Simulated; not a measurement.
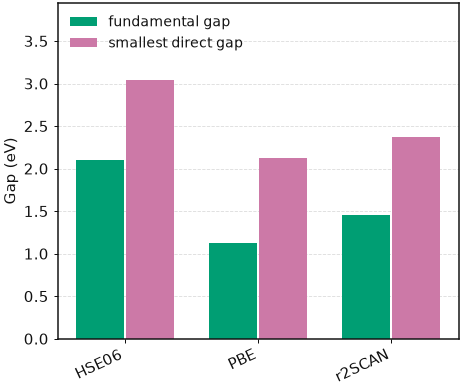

Gaps of LaN, space group I-4m2, 2 atoms in the cell, zincblende type, uniaxial (x) strain +3.4%, at several levels of theory on one cell (plane waves and PAW; edges over the mesh and the special points).

**How does the gap depend on the level, and does its kind change?**

In rising order: PBE 1.12 eV, r2SCAN 1.46 eV and HSE06 2.11 eV. It is indirect at every level.

Time and hardware: 3 timed runs behind this (inputs of 2 atoms) took 2.9 to 98 s of wall time each, on 4 threads (processor not recorded). The program was a development build.
